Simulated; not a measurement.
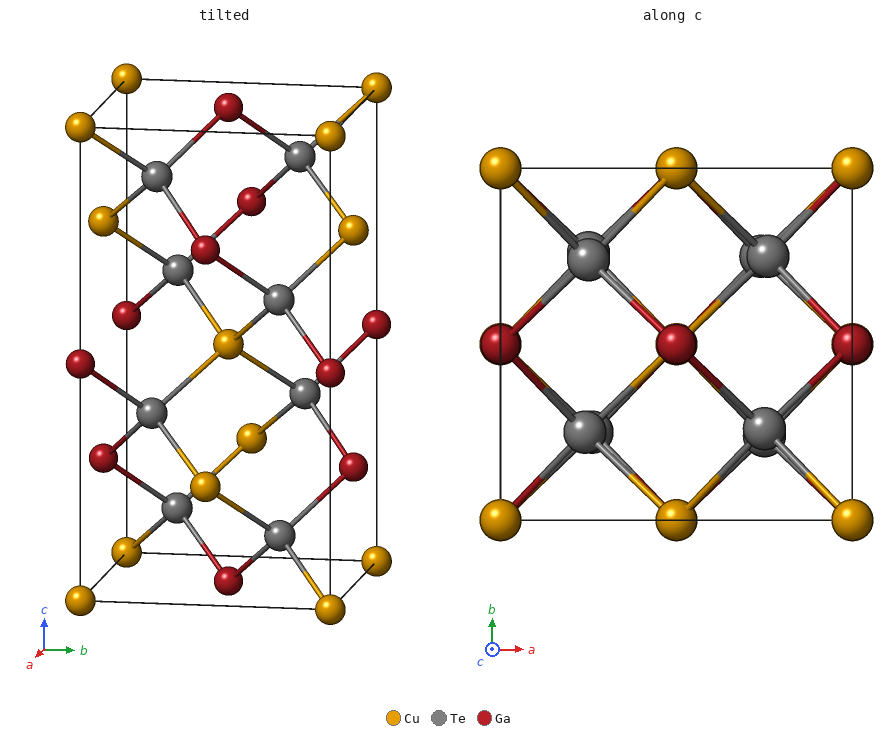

The structure above is drawn in ball-and-stick style and viewed slightly off an axis and along the c axis. The conventional unit cell is drawn as a box. Cell: a = 6.17 Å, b = 6.17 Å, c = 11.71 Å, α = 90.00°, β = 90.00°, γ = 90.00°.

The model is a generated cell, made by putting these elements into a known structure type (the compound may or may not exist in this form); its atoms and cell weren't optimised. It was run through an electronic-structure code as a DFT input.

> Notes on the structure:

The solid is GaCuTe$_{2}$. Space group I-42d (No. 122), lattice body-centred tetragonal. The arrangement is known as chalcopyrite. It has 16 atoms to the cell (4 Ga, 4 Cu, 8 Te). Cu sits among four Te in a tetrahedral arrangement at about 2.7 Å. The Te atoms are each bonded to two Cu and two Ga in a tetrahedral arrangement (about 2.7 Å to Cu, 2.6 Å to Ga). Each Ga is bonded to four Te in a tetrahedral arrangement at about 2.6 Å. The bonds build a three-dimensional framework.

Setup: DFT, PAW plane waves, PBEsol, spin-orbit; an energy cutoff of 420 eV, k-points about 0.23 Å⁻¹ apart, Gaussian smearing of 0.023 eV, no moments seeded, so the run stays non-magnetic, spinor wavefunctions.

> Classify it as metallic or gapped, with the value.

A semiconductor at this level, with a gap of 0.23 eV on the k-mesh.

> How are the electrons shared out in a Bader analysis?

Ga +0.60 e; Cu +0.17 e; Te -0.38 e.

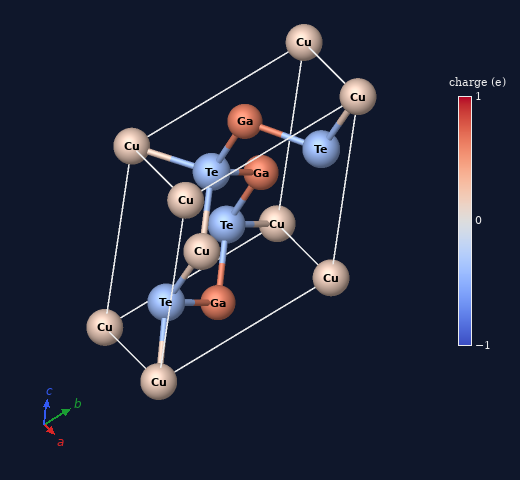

The atoms coloured by those charges. The run's cell of 8 atoms is drawn, so axes and origin can differ from the first picture.

> Is this an equilibrium geometry for the method given?

No. The largest force is 1.07 eV/Å, on Te. The pressure is -1.2 GPa, so the cell would contract.

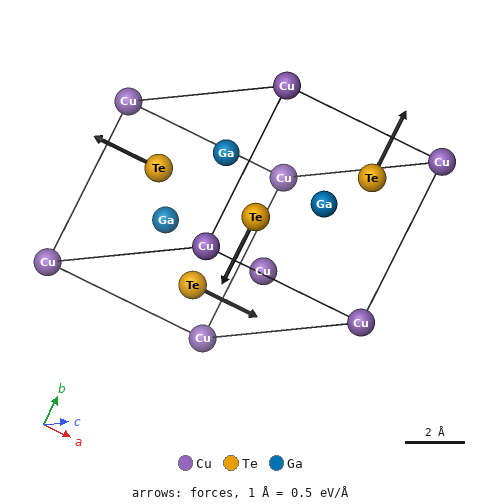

The forces as arrows. The run's cell of 8 atoms is drawn, so axes and origin can differ from the first picture.

Run time: the run behind this (8 atoms in its input) needed 3.7 min of wall time on 4 threads (processor not recorded). The program was a development build.
